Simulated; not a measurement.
# HfTiO$_{4}$: what the fields show

```yaml
crystal:
  lattice:
    - [3.88874, 0.00000, 0.00000]
    - [0.00000, 3.88874, 0.00000]
    - [0.00000, 0.00000, 10.08104]
  atoms:
    - { symbol: Ti, position: [0.00000, 0.00000, 0.00000] }
    - { symbol: Ti, position: [0.50000, 0.50000, 0.50000] }
    - { symbol: Hf, position: [0.00000, 0.50000, 0.25000] }
    - { symbol: Hf, position: [0.50000, 0.00000, 0.75000] }
    - { symbol: O, position: [0.00000, 0.50000, 0.46315] }
    - { symbol: O, position: [0.50000, 0.00000, 0.96315] }
    - { symbol: O, position: [0.00000, 0.00000, 0.19543] }
    - { symbol: O, position: [0.50000, 0.50000, 0.69543] }
    - { symbol: O, position: [0.00000, 0.50000, 0.03685] }
    - { symbol: O, position: [0.50000, 0.00000, 0.53685] }
    - { symbol: O, position: [0.00000, 0.00000, 0.80457] }
    - { symbol: O, position: [0.50000, 0.50000, 0.30457] }
```

Space group I-4m2; a cell that goes back to a database of computed crystals (as listed there, or changed since), not necessarily the ambient phase; started from the anatase host prototype, which need not be the ambient phase; computed pressure about 5 GPa in this cell; computed without spin polarisation.

The calculation used an electronic-structure code, DFT, PBE, plane waves, PAW.

The density is the valence pseudo-density of a PAW calculation; it isn't the true density close to the nuclei.

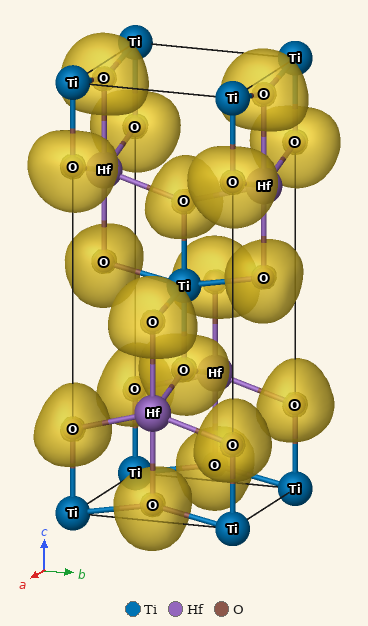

Figure 1. Isosurface of the ELF at 0.6 (yellow), seen slightly off an axis. Core shells and regions of very low density are left out. Sticks mark near contacts.

Describe the localisation domains.

Answer. At this value the surface marks out eight regions wrapped around O (the valence shell of each), counted in one cell of 12 atoms. Regions shared between cells count once. Along the contacts the grid gives the following. Ti–O (1.97 Å): the ELF peaks at about 0.85 in the valence shell of O, 0.6 Å from its nucleus, and is about 0.20 at the midpoint (no shared electron pair shows on this line). Hf–O (2.02 Å): the ELF peaks at about 0.80 in the valence shell of O, 0.6 Å from its nucleus, and drops to about 0.20 between the two atoms: no localised pair shows between them.

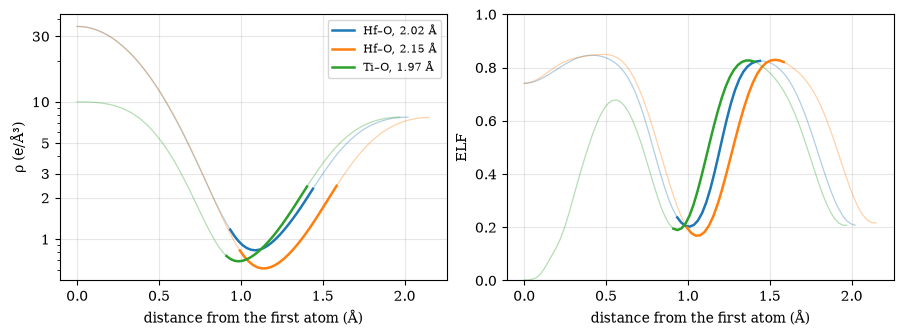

Figure 2. Valence electron density and ELF along straight lines between neighbouring atoms. Thin, pale parts lie inside the atomic spheres.

Compare the contacts.

Answer. Hf–O (2.02 Å): the density is about 0.9 e/Å³ at the midpoint; the ELF peaks at about 0.80 in the valence shell of O, 0.6 Å from its nucleus, and drops to about 0.20 between the two atoms; no shared electron pair shows on this line.
Hf–O (2.15 Å): ρ at the midpoint is about 0.65 e/Å³; the ELF peaks at about 0.85 in the valence shell of O, 0.6 Å from its nucleus, and drops to about 0.15 between the two atoms (no shared electron pair shows on this line).
Ti–O (1.97 Å): the density is about 0.69 e/Å³ at the midpoint; the ELF peaks at about 0.85 in the valence shell of O, 0.6 Å from its nucleus, and is about 0.20 at the midpoint; no localised pair shows between them.

Does the calculation make it a metal, or give it a gap?

Answer. It is gapped, with a Kohn–Sham gap of 2.3 eV at the computed k-points (the band edges may lie off the mesh, which would make the gap smaller).

Timing: the PBE band structure behind this (6 atoms in its input) took 14 s on 4 threads of Arm Neoverse V2, with a peak memory of 0.57 GiB. The command was `dft run input.yaml --threads 4 --pin off --max-ram 6451MiB --backend cpu --events-out ev --progress --plain --runs-dir out`. The machine was shared, so the time is rough. The program was a development build.
